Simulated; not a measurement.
**Two runs on NaS**

System: NaS (F-43m, 2 atoms in the cell).
Method of run 1: DFT, PBE, plane waves, PAW, no spin polarisation.

The structure is a generated one, with these elements put on the sites of a known structure type; it need not be a known phase. Text and figures count atoms from 1; the logs count them from 0 in places.

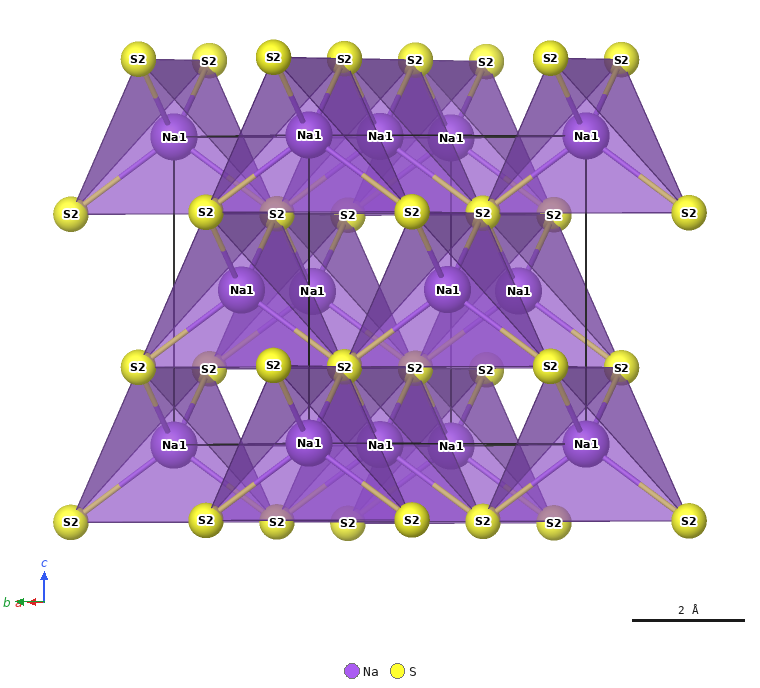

Fig. 1: The structure (polyhedral view of the cell 4 times as large as that of the calculation, set on its symmetry axes, seen at an oblique angle; polyhedra are completed across the faces of the cell; atoms are numbered from 1 in the order of the input).

## Input file, run 1
```yaml
crystal:
  lattice:
    - [0.0, 2.765862, 2.765862]
    - [2.765862, 0.0, 2.765862]
    - [2.765862, 2.765862, 0.0]
  atoms:
    - { symbol: Na, position: [0.0, 0.0, 0.0] }
    - { symbol: S, position: [0.25, 0.25, 0.25] }
  symmetry: { tolerance: 0.0003 }
kpoints:
  mp_grid: { grid: [6, 6, 6], shift: [0, 0, 0] }
magnetization:
  spin_polarized: false
scf:
  occupations: { method: fermi_dirac, width: 0.001 }
hamiltonian:
  pseudopotentials: { kind: paw }
  xc: pbe
basis:
  ecutwfc: 420
output:
  forces: true
  stress: true
  eigenvalues: true
```

Launched with:
```bash
dft run input.yaml --threads 1 --pin off --max-ram 2560MiB --backend cpu --events-out ev --progress --plain --runs-dir out
```

Hardware: 1 thread of Intel Xeon @ 2.60GHz (Ice Lake), 24 GiB of memory available, shared host.

## Output, shortened to warnings, some set-up lines, iterations and results (run 1)
```
Basis set: ecut = 420 eV, 869 PW (Γ), exchange–correlation on 54×54×54 points (8 copies of the dense FFT grid, shifted against one another)
Symmetry: 24 space group operations
k-points: 16 of 216 (time reversal used)
Initial density: superposition of atomic densities (neutral atoms: chi_scale 0, normalization atom), corrected by the library's trained network
[...]
SCF iter   1: F=—  HF=-2387.908201 eV  |F-HF|=—  |Δ(HF+E_count)|=         —  Δρ=1.33e-3  dr2=4.97e-4  ethr=1.77e-3  ⟨swp⟩=7.1  Hψ=1182  notcnv=0
SCF iter   2: F=—  HF=-2387.908446 eV  |F-HF|=—  |Δ(HF+E_count)|=   2.45e-4  Δρ=1.03e-3  dr2=6.90e-4  ethr=3.31e-6  ⟨swp⟩=2.9  Hψ=494  notcnv=0  defer=11
SCF iter   3: F=—  HF=-2387.908380 eV  |F-HF|=—  |Δ(HF+E_count)|=   6.57e-5  Δρ=9.74e-4  dr2=5.94e-4  ethr=3.31e-6  ⟨swp⟩=3.0  Hψ=306  notcnv=0  defer=11
SCF iter   4: F=—  HF=-2387.908350 eV  |F-HF|=—  |Δ(HF+E_count)|=   3.01e-5  Δρ=9.43e-4  dr2=5.58e-4  ethr=3.31e-6  ⟨swp⟩=1.9  Hψ=195  notcnv=0  defer=11
SCF iter   5: F=—  HF=-2387.908336 eV  |F-HF|=—  |Δ(HF+E_count)|=   1.39e-5  Δρ=8.82e-4  dr2=4.50e-4  ethr=3.31e-6  ⟨swp⟩=2.0  Hψ=233  notcnv=0  defer=11
SCF iter   6: F=—  HF=-2387.908273 eV  |F-HF|=—  |Δ(HF+E_count)|=   6.32e-5  Δρ=6.82e-4  dr2=2.48e-4  ethr=3.00e-6  ⟨swp⟩=2.0  Hψ=247  notcnv=0  defer=11
SCF iter   7: F=—  HF=-2387.908253 eV  |F-HF|=—  |Δ(HF+E_count)|=   2.01e-5  Δρ=5.55e-4  dr2=1.47e-4  ethr=1.66e-6  ⟨swp⟩=2.0  Hψ=233  notcnv=0  defer=11
SCF iter   8: F=—  HF=-2387.908298 eV  |F-HF|=—  |Δ(HF+E_count)|=   4.51e-5  Δρ=1.97e-4  dr2=1.21e-5  ethr=9.77e-7  ⟨swp⟩=2.1  Hψ=294  notcnv=0  defer=11
SCF iter   9: F=—  HF=-2387.908269 eV  |F-HF|=—  |Δ(HF+E_count)|=   2.90e-5  Δρ=4.34e-5  dr2=8.60e-7  ethr=8.07e-8  ⟨swp⟩=3.2  Hψ=349  notcnv=0  defer=11
SCF iter  10: F=-2387.908269 eV  HF=-2387.908269 eV  |F-HF|=4.78e-8  |Δ(HF+E_count)|=   9.12e-8  Δρ=7.18e-6  dr2=3.26e-8  ethr=6.67e-10  ⟨swp⟩=4.3  Hψ=910  notcnv=0
SCF 1 converged in 10 iterations: F = -2387.908269 eV  dr2 = 3.26e-8
SCF converged after 10 iterations
Free energy (F): -2387.908269 eV
Harris-Foulkes:  -2387.908269 eV  (|F-HF|=4.78e-8)
Internal energy: -2387.908021 eV  (E = F + TS)
E sigma→0 (E₀):  -2387.908145 eV
Entropy (-TS):   -0.000248 eV (-0.124 meV/atom)
Fermi energy:    2.442646 eV
--- Per-component energies (eV) ---
  E_band       = -214.112324
  E_kinetic    = 230.714344
  E_local      = -1498.074735  (includes V_loc(G=0)·N_el)
  E_nonlocal   = 145.214629
  E_hartree    = 545.132576
  E_xc         = -136.677253
  E_vxc        = -138.217915  (∫ρ·V_xc dr)
  E_paw        = -863.301664  (= ΣΔE_a)
  E_vpaw       = -44.010299  (= ΣTr[D̂ρ^β])
  E_aug_tail   = -0.000048  (compensation charges beyond the density's cutoff)
  E_ewald      = -810.915870
  E_smearing   = -0.000248  (= −TS)
  E_closure    = -0.000000  (closes the sum)
  Σ components = -2387.908269   (vs F -2387.908269, Δ=0.00e0)
--- Forces (eV/Å), atoms counted from 1 ---
  atom   1  Na     0.00000000    -0.00000000    -0.00000000
  atom   2  S      0.00000000    -0.00000000    -0.00000000
  max |Σ_I F_I| component: 1.84e-16 eV/Å
--- Stress (GPa, compression-positive) ---
       16.229839       0.000000      -0.000000
       -0.000000      16.229839      -0.000000
       -0.000000      -0.000000      16.229839
  P = ⅓ Tr σ = 16.2298 GPa (162.298 kbar)
```

The input of run 2 differs as follows (lines with − go, lines with + come):
```diff
-  occupations: { method: fermi_dirac, width: 0.001 }
+  occupations: { method: cold, width: 0.3 }
+  mixing: { preconditioner: ldos }
```

How does run 2 compare with run 1?

The energy of run 2 (smearing taken to zero) is 0.05 meV per atom lower, which comes mainly from the change of smearing; a solver setting shouldn't move a converged energy. The SCF takes 6 iterations against 10.

## Output, shortened to warnings, some set-up lines, iterations and results (run 2)
```
Basis set: ecut = 420 eV, 869 PW (Γ), exchange–correlation on 54×54×54 points (8 copies of the dense FFT grid, shifted against one another)
Symmetry: 24 space group operations
k-points: 16 of 216 (time reversal used)
Initial density: superposition of atomic densities (neutral atoms: chi_scale 0, normalization atom), corrected by the library's trained network
[...]
SCF iter   1: F=—  HF=-2387.911093 eV  |F-HF|=—  |Δ(HF+E_count)|=         —  Δρ=1.38e-3  dr2=6.27e-4  ethr=1.77e-3  ⟨swp⟩=6.4  Hψ=1088  notcnv=0
SCF iter   2: F=—  HF=-2387.911453 eV  |F-HF|=—  |Δ(HF+E_count)|=   3.60e-4  S|Δr|=    0.00e0  Δρ=6.49e-4  dr2=2.74e-4  ethr=4.18e-6  ⟨swp⟩=2.4  Hψ=415  notcnv=0
SCF iter   3: F=—  HF=-2387.911426 eV  |F-HF|=—  |Δ(HF+E_count)|=   2.75e-5  S|Δr|=    0.00e0  Δρ=4.01e-4  dr2=7.60e-5  ethr=1.83e-6  ⟨swp⟩=2.2  Hψ=243  notcnv=0
SCF iter   4: F=—  HF=-2387.911388 eV  |F-HF|=—  |Δ(HF+E_count)|=   3.75e-5  S|Δr|=    0.00e0  Δρ=2.36e-4  dr2=1.30e-5  ethr=5.07e-7  ⟨swp⟩=2.1  Hψ=302  notcnv=0
SCF iter   5: F=—  HF=-2387.911386 eV  |F-HF|=—  |Δ(HF+E_count)|=   2.61e-6  S|Δr|=    0.00e0  Δρ=5.25e-5  dr2=1.05e-6  ethr=8.68e-8  ⟨swp⟩=2.7  Hψ=303  notcnv=0
SCF iter   6: F=-2387.911387 eV  HF=-2387.911387 eV  |F-HF|=3.96e-8  |Δ(HF+E_count)|=   1.03e-6  S|Δr|=    0.00e0  Δρ=7.64e-6  dr2=2.53e-8  ethr=6.67e-10  ⟨swp⟩=2.8  Hψ=778  …
SCF 1 converged in 6 iterations: F = -2387.911387 eV  dr2 = 2.53e-8
SCF converged after 6 iterations
Stability not checked: this state was not tested for a lower state beside it, because cold or Methfessel-Paxton smearing, or corrected tetrahedra, fill the levels in a way that the test cannot read (fill_not_monotonic; see scf.lower_state_search)
Free energy (F): -2387.911387 eV
Harris-Foulkes:  -2387.911387 eV  (|F-HF|=3.96e-8)
Internal energy: -2387.901938 eV  (E = F + TS)
E sigma→0 (E₀):  -2387.908237 eV
Entropy (-TS):   -0.009449 eV (-4.724 meV/atom)
Fermi energy:    2.497447 eV
--- Per-component energies (eV) ---
  E_band       = -214.128366
  E_kinetic    = 230.733931
  E_local      = -1498.059426  (includes V_loc(G=0)·N_el)
  E_nonlocal   = 145.209271
  E_hartree    = 545.116160
  E_xc         = -136.682769
  E_vxc        = -138.224786  (∫ρ·V_xc dr)
  E_paw        = -863.303187  (= ΣΔE_a)
  E_vpaw       = -44.016887  (= ΣTr[D̂ρ^β])
  E_aug_tail   = -0.000048  (compensation charges beyond the density's cutoff)
  E_ewald      = -810.915870
  E_smearing   = -0.009449  (= −TS)
  E_closure    = -0.000000  (closes the sum)
  Σ components = -2387.911387   (vs F -2387.911387, Δ=0.00e0)
--- Forces (eV/Å), atoms counted from 1 ---
  atom   1  Na     0.00000000    -0.00000000    -0.00000000
  atom   2  S      0.00000000    -0.00000000    -0.00000000
  max |Σ_I F_I| component: 2.04e-16 eV/Å
--- Stress (GPa, compression-positive) ---
       16.251903      -0.000000      -0.000000
        0.000000      16.251903      -0.000000
       -0.000000      -0.000000      16.251903
  P = ⅓ Tr σ = 16.2519 GPa (162.519 kbar)
```

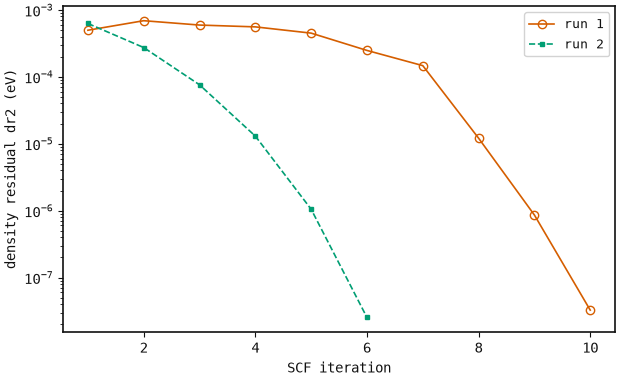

Fig. 2: Convergence of the two runs: density residual dr2 against the SCF iteration. Run 1 takes 10 iterations in all, and run 2 takes 6.

## The two runs side by side

| quantity | run 1 | run 2 |
| --- | --- | --- |
| outcome | converged | converged |
| free energy per atom (eV) | −1193.9541 | −1193.9557 |
| energy per atom, smearing taken to zero (eV) | −1193.9541 | −1193.9541 |
| pressure (GPa) | 16.23 | 16.25 |
| largest force (eV/Å) | 0.000 | 0.000 |
| SCF iterations | 10 | 6 |
| irreducible k-points | 16 | 16 |
| plane waves at Γ | 869 | 869 |
| wall time (shared host) | 0.93 s | 0.71 s |

For both runs: The cell holds an odd number of electrons but the run has no spin polarisation, so it comes out as a metal. For run 1: The cell is under a pressure of 16.2 GPa at this level, so it is not at its equilibrium volume. For run 2: These settings are looser than, or depart from, a standard set-up, so the numbers are not reference values for this system.
